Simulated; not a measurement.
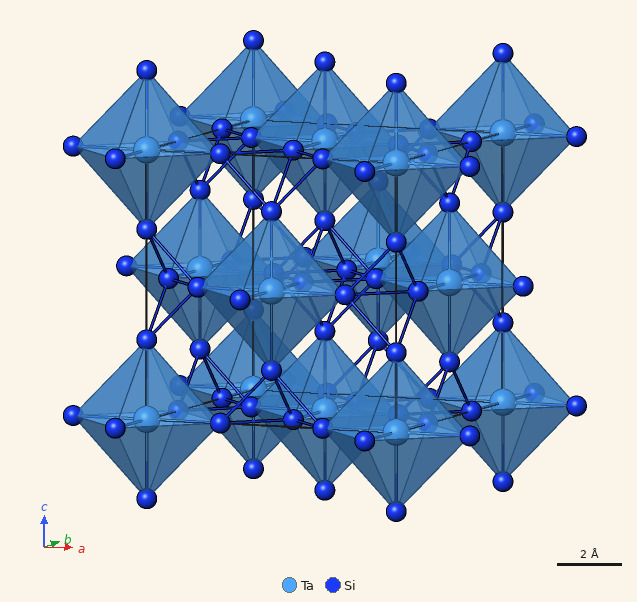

The figure gives a polyhedral picture of the atoms, viewed slightly off an axis. The conventional unit cell is outlined; an atom on or near a face, edge or corner is repeated at each equivalent position. A few atoms beyond the faces are included. Cell: a = 8.54 Å, b = 8.54 Å, c = 8.54 Å, α = 90.00°, β = 90.00°, γ = 90.00°.

The model was built from a random cell made by a generator, so it need not be a real form of the compound. Earlier steps of the study may have refined or changed the cell and positions. It was the input of a calculation with the program.

**Explain the picture.**

The formula is TaSi6. It is face-centred cubic, space group Fm-3m (No. 225). The cell has 28 atoms, namely 4 Ta, 24 Si. The polyhedra are TaSi6 octahedra; they share no atoms with one another. The Ta atoms are each bonded to six Si in an octahedral arrangement at about 2.5 Å. Si is linked to four Si and one Ta (about 2.5 Å to Si, 2.5 Å to Ta). The bonds build a three-dimensional framework.

The numbers come from an electronic-structure code, DFT PBE, scalar-relativistic, plane waves, PAW, using 420 eV cutoff, k-points about 0.16 Å⁻¹ apart, Gaussian smearing of 0.1 eV, no spin polarisation.

**Is the electronic structure metallic or gapped?**

No gap: in this calculation bands cross the Fermi level.

**How are the electrons shared out in a Bader analysis?**

Ta +0.83 e; Si -0.14 e.

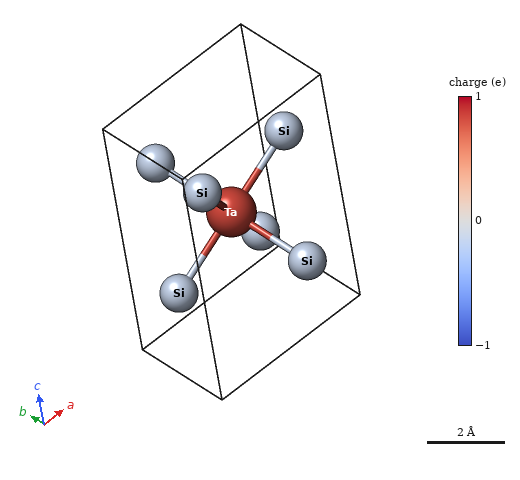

The atoms coloured by those charges. The run's cell of 7 atoms is drawn, so axes and origin can differ from the first picture.

**Is this an equilibrium geometry for the method given?**

Yes. All forces vanish to within 0.01 eV/Å. The pressure is 0.0 GPa, close to zero.

Run time: the PBE single point behind this (7 atoms in its input) took 76 s of wall time on one thread of Arm Neoverse V2, with a peak memory of 0.55 GiB. Launch command: `dft run input.yaml --threads 1 --pin off --max-ram 2048MiB --backend cpu --events-out ev --progress --plain --runs-dir out`. The host was shared, and the program was a development build.
